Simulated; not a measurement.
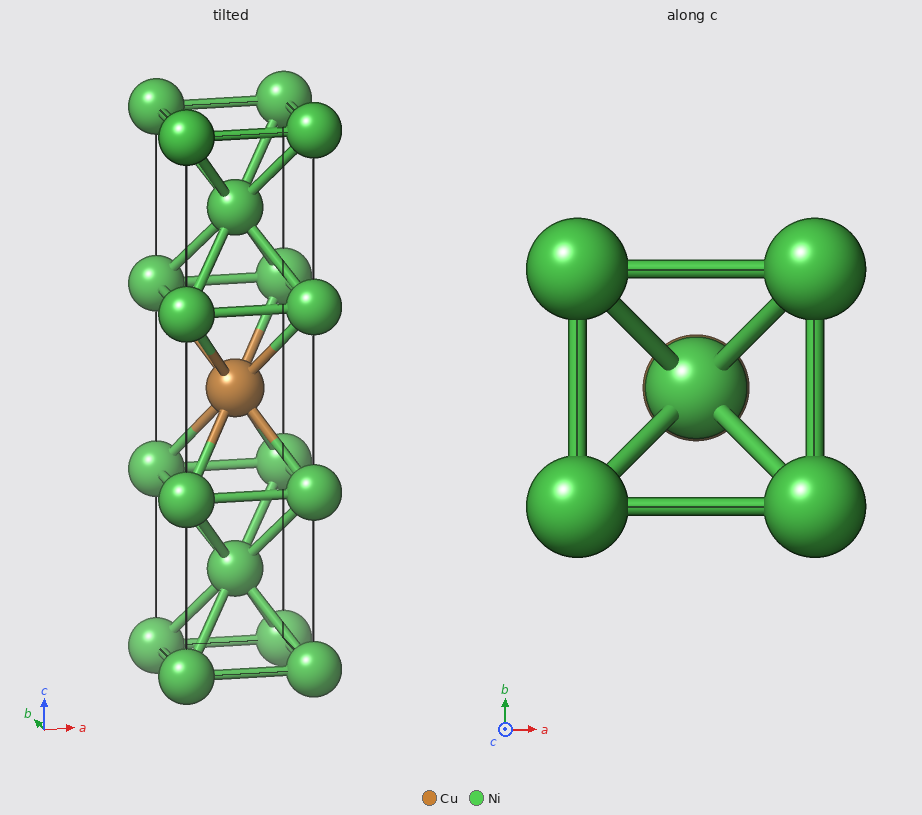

An orthographic ball-and-stick view of the structure, slightly off an axis and along the c axis. The frame is the conventional unit cell; atoms at its boundary are shown with their periodic copies. Cell: a = 2.50 Å, b = 2.50 Å, c = 10.62 Å, α = 90.00°, β = 90.00°, γ = 90.00°.

Provenance: a structure type filled with these elements by a generator (whether the compound takes this form wasn't checked). Earlier steps of the study may have refined or changed the cell and positions. An electronic-structure calculation with the program was run on it.

> In words:

It has the composition CuNi5. The symmetry is that of P4/mmm (No. 123), on a primitive tetragonal lattice. Content of the cell: 1 Cu, 5 Ni (Z = 1). Cu is coordinated by eight Ni and four Cu in a cuboctahedral arrangement (about 2.5 Å to Ni, 2.5 Å to Cu). Ni takes three kinds of site: 2g with eight Ni and four Cu in a cuboctahedral arrangement (about 2.5 Å to Ni, 2.5 Å to Cu); 2h with twelve Ni in a cuboctahedral arrangement at about 2.5 Å; 1a with twelve Ni in a cuboctahedral arrangement at about 2.5 Å. The bonds build a three-dimensional framework.

Level of theory and settings: DFT PBE, scalar-relativistic, plane waves, PAW, a basis cut at 420 eV, 14×14×4 k-mesh, Gaussian smearing of 0.1 eV, collinear spins.

> Which atoms carry magnetic moments in this run, and how do they order?

The state reached is ferromagnetic. Sizes: Ni 0.5 to 0.7 μB; net moment 2.9 μB in the run's cell of 6 atoms.

> Does it come out as a metal, or with a gap?

No gap: in this calculation bands cross the Fermi level.

> Give the Bader charge of each element.

Cu +0.02 e; Ni 0.00 e.

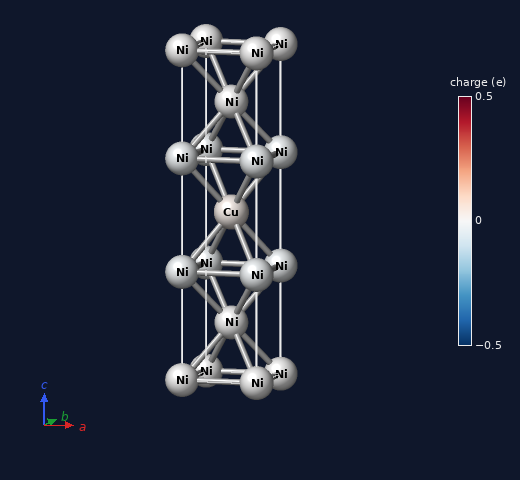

The atoms coloured by those charges. The run's cell of 6 atoms is drawn.

> Is the geometry at rest?

Yes. All forces vanish to within 0.01 eV/Å. The pressure is 0.0 GPa, close to zero.

The run behind this (6 atoms in its input, 2 SCF iterations) took 1.9 min (wall time) on one thread of Intel Xeon Platinum 8488C (Sapphire Rapids), with a peak memory of 0.96 GiB. Launch command: `dft run input.yaml --threads 1 --pin off --max-ram 2560MiB --backend cpu --events-out ev --progress --plain --runs-dir out`. The host was shared, and the program was a development build.
